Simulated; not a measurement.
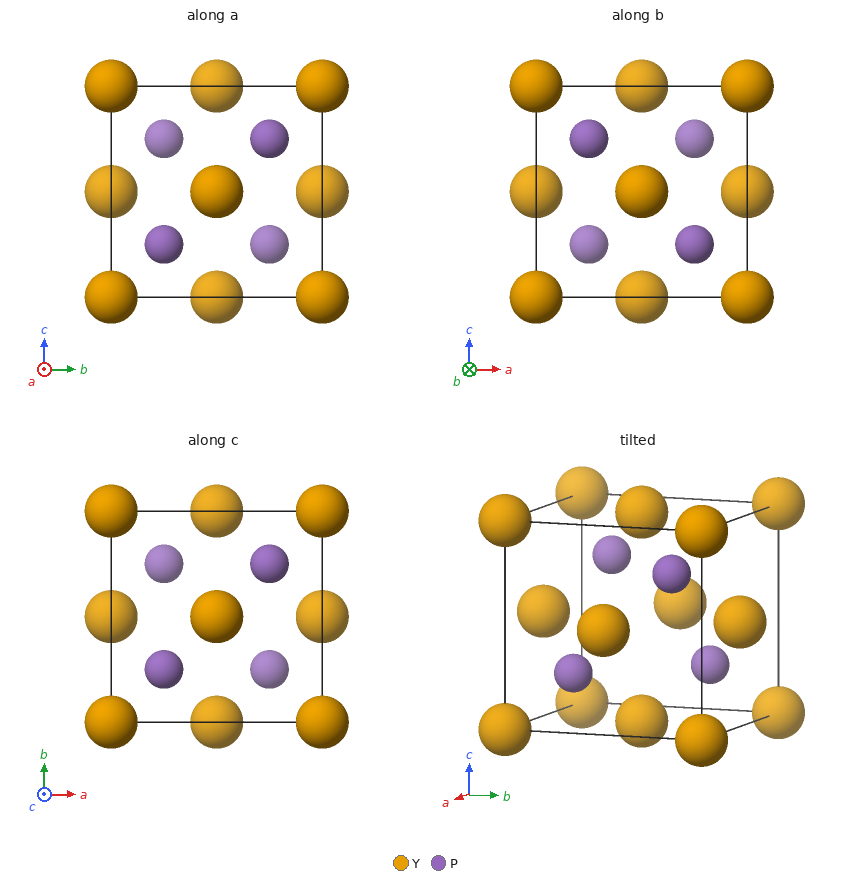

Crystal structure, spheres-only style, seen along the a axis, along the b axis, along the c axis and slightly off an axis. The wireframe shows the conventional unit cell.

Lattice parameters: a = 6.2239 Å, b = 6.2239 Å, c = 6.2239 Å, α = 90.000°, β = 90.000°, γ = 90.000°.

**Record the structure as a CIF in P1 with every atom of the cell.**

```cif
data_structure
_symmetry_space_group_name_H-M 'P 1'
_symmetry_Int_Tables_number 1
_cell_length_a 6.2239
_cell_length_b 6.2239
_cell_length_c 6.2239
_cell_angle_alpha 90.000
_cell_angle_beta 90.000
_cell_angle_gamma 90.000
_cell_volume 241.10
loop_
_atom_site_label
_atom_site_type_symbol
_atom_site_fract_x
_atom_site_fract_y
_atom_site_fract_z
_atom_site_occupancy
Y1 Y 0.0000 0.0000 0.0000 1
P1 P 0.2500 0.2500 0.7500 1
Y2 Y 0.0000 0.5000 0.5000 1
P2 P 0.2500 0.7500 0.2500 1
Y3 Y 0.5000 0.0000 0.5000 1
P3 P 0.7500 0.2500 0.2500 1
Y4 Y 0.5000 0.5000 0.0000 1
P4 P 0.7500 0.7500 0.7500 1
```

The cell started as a structure type filled with these elements by a generator (whether the compound takes this form wasn't checked). Earlier steps of the study may have refined or changed the cell and positions. A calculation with the program used it as input.

Time and hardware: the PBEsol single point behind this (2 atoms in its input) needed 2.6 s of wall time on 4 threads of Intel Xeon 6975P-C (Granite Rapids), with a peak memory of 0.59 GiB. Launch command: `dft run input.yaml --threads 4 --pin off --max-ram 9216MiB --backend cpu --events-out ev --progress --plain --runs-dir out`. The host was shared, so the time is rough. The program was a development build.
